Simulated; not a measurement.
Run report: SrMn2As2, single-point calculation (part 1 of 2)

SrMn2As2 (P-3m1, 10 atoms in the cell), computed with DFT PBE, scalar-relativistic, plane waves, PAW, spin-polarised.

Figures and captions count atoms from 1; the log counts them from 0 in places.

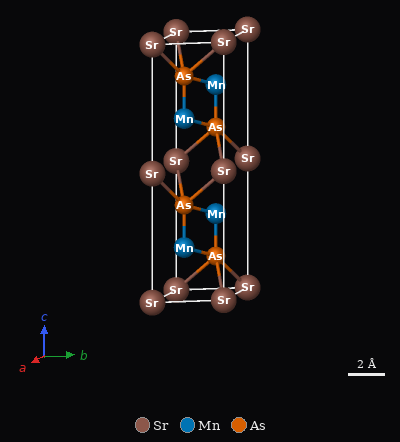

Figure 1. The input geometry (ball-and-stick view of the cell of the calculation, seen slightly off an axis).

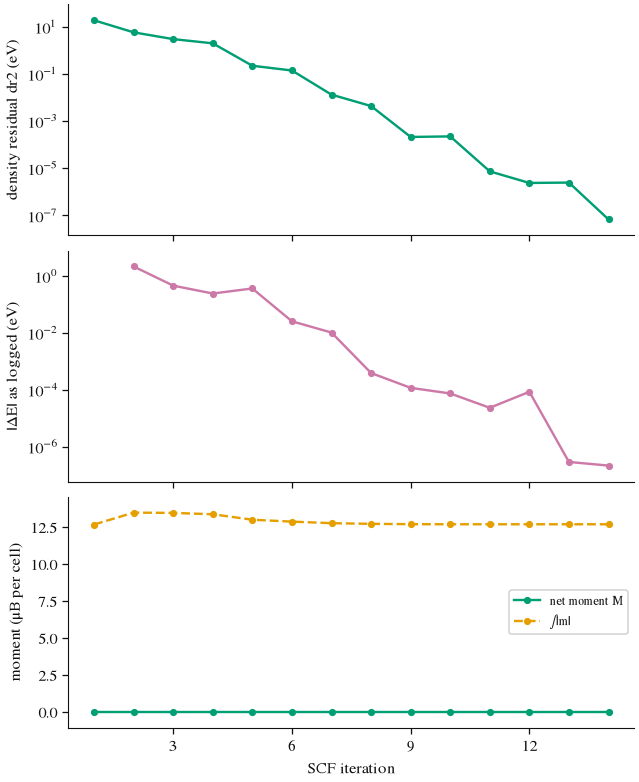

Figure 2. Convergence of the self-consistent field: density residual dr2, size of the energy change and magnetic moment against the SCF iteration. The residual falls almost steadily, with no more than small rises. The net moment stays at 0.0 μB per cell.

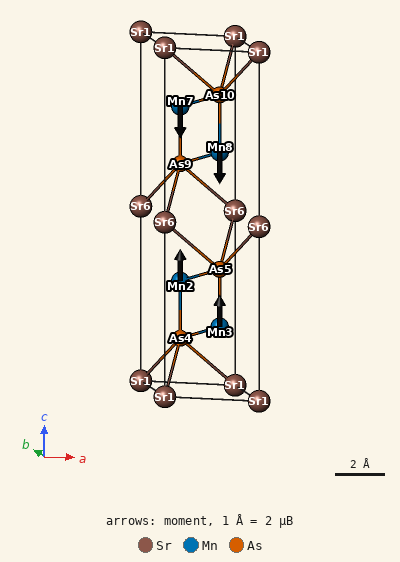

Figure 3. Magnetic moments of the sites as black arrows (ball-and-stick view of the cell of the calculation, seen slightly off an axis; atoms are numbered from 1 in the order of the input); small moments hardly show. The run is collinear, so the axis drawn is arbitrary. Site moments: Mn3 (2.70 μB); Mn8 (−2.70 μB); Mn2 (2.70 μB); Mn7 (−2.70 μB); As9 (0.09 μB); As4, As5 (−0.09 μB); As10 (0.09 μB). They are counted near the atoms and needn't add up to the moment of the cell.

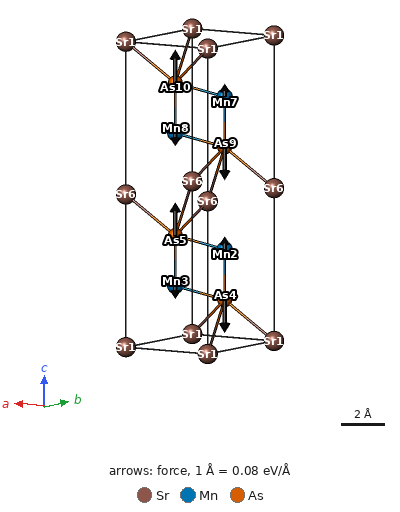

Figure 4. Forces on the atoms as black arrows (ball-and-stick view of the cell of the calculation, seen at an oblique angle; atoms are numbered from 1 in the order of the input). The largest act on all 4 As atoms (0.13 eV/Å); all 4 Mn atoms (0.05 eV/Å). The geometry is not a stationary point of this energy.

The input and output of the run follow.

Input:
```yaml
crystal:
  lattice:
    - [4.0559955377, 0.0, 0.0]
    - [-2.0279977688, 3.5125951733, 0.0]
    - [0.0, 0.0, 14.6612118273]
  atoms:
    - { symbol: Sr, position: [0.0, 0.0, 0.0] }
    - { symbol: Mn, position: [0.3333333333, 0.6666666667, 0.3060409958], spin: 3.5 }
    - { symbol: Mn, position: [0.6666666667, 0.3333333333, 0.1939590042], spin: 3.5 }
    - { symbol: As, position: [0.3333333333, 0.6666666667, 0.1415551179] }
    - { symbol: As, position: [0.6666666667, 0.3333333333, 0.3584448821] }
    - { symbol: Sr, position: [0.0, 0.0, 0.5] }
    - { symbol: Mn, position: [0.3333333333, 0.6666666667, 0.8060409958], spin: -3.5 }
    - { symbol: Mn, position: [0.6666666667, 0.3333333333, 0.6939590042], spin: -3.5 }
    - { symbol: As, position: [0.3333333333, 0.6666666667, 0.6415551179] }
    - { symbol: As, position: [0.6666666667, 0.3333333333, 0.8584448821] }
basis:
  ecutwfc: 420
  ecutrho_ratio: 4
kpoints:
  mp_grid: { grid: [10, 10, 2] }
hamiltonian:
  xc: pbe
scf:
  occupations: { method: gaussian, width: 0.05 }
  lower_state_search: "off"
output:
  forces: true
  stress: true
  eigenvalues: true
  populations: true
magnetization:
  spin_polarized: true
```

Command:
```bash
dft run input.yaml --threads 4 --pin off --max-ram 10240MiB --backend cpu --events-out ev --progress --plain --runs-dir out
```

What the program printed:
```
Engine: dft, x86_64-unknown-linux-gnu
Pseudopotentials: kind: paw
Pseudopotential: Sr, paw, valence charge 10, recommended cutoff 420 eV (normal), Sr.paw
Pseudopotential: Mn, paw, valence charge 15, recommended cutoff 420 eV (normal), Mn.paw
Pseudopotential: As, paw, valence charge 15, recommended cutoff 420 eV (normal), As.paw
Functional definition: PBE
  parameter kappa = 0.804
  parameter beta = 0.06672455060314922
  exchange = pbe_x(kappa = kappa, mu = beta*pi^2/3)
  correlation = pbe_c(beta = beta)
Crystal: 10 atoms, lattice volume = 208.879 Å³
Basis set: ecut = 420 eV, 4081 PW (Γ), exchange–correlation on 60×60×200 points (8 copies of the dense FFT grid, shifted against one another)
Bands: 93, of which v1, the nominal top of the filled ones, is band 70 counted from 1 (69 counted from 0)
Symmetry: 12 space group operations
Space group: P-3m1 (ITA 164), of the structure as read, at distance tolerance 5.9e-5 Å
Magnetic group: BNS 164.90 (UNI 1320), of the structure as read, at distance tolerance 5.9e-5 Å
k-points: 28 of 200
Non-local potential: Sr, projectors of the file, l = 0: 3, l = 1: 2, l = 2: 2
Non-local potential: Mn, projectors of the file, l = 0: 3, l = 1: 2, l = 2: 3, l = 3: 1
Non-local potential: As, projectors of the file, l = 0: 2, l = 1: 2, l = 2: 3, l = 3: 1
PAW form: soft (Blöchl's): semilocal exchange-correlation on the pseudo side does not see the compensation charge
PAW one-centre angular grid: Sr, 110 points (default); XC on 64 Gauss nodes
PAW one-centre angular grid: Mn, 590 points (default); XC on 64 Gauss nodes
PAW one-centre angular grid: As, 590 points (default); XC on 64 Gauss nodes
Initial density: superposition of atomic densities (chi_scale 0.1, normalization cell, long waves kept (reshape's long-wave potential 0.12 eV rms))
Starting moments: Σ|m| = 14 μB on 4 of 10 sites
Starting magnetic order: antiferromagnet; a translation exchanges its spin sublattices: spin-degenerate at every k-point
Initial wavefunctions: pseudopotential atomic-orbital guess
Functional: x = pbe(κ = 0.804, μ = 0.2195149727645171), c = pbe(β = 0.06672455060314922)
```

Run time: the PBE single point behind this (10 atoms in its input) took 7.5 s on 4 threads of Intel Xeon 6975P-C (Granite Rapids), with a peak memory of 1.2 GiB. The host was shared, so the time is rough. The program was a development build.
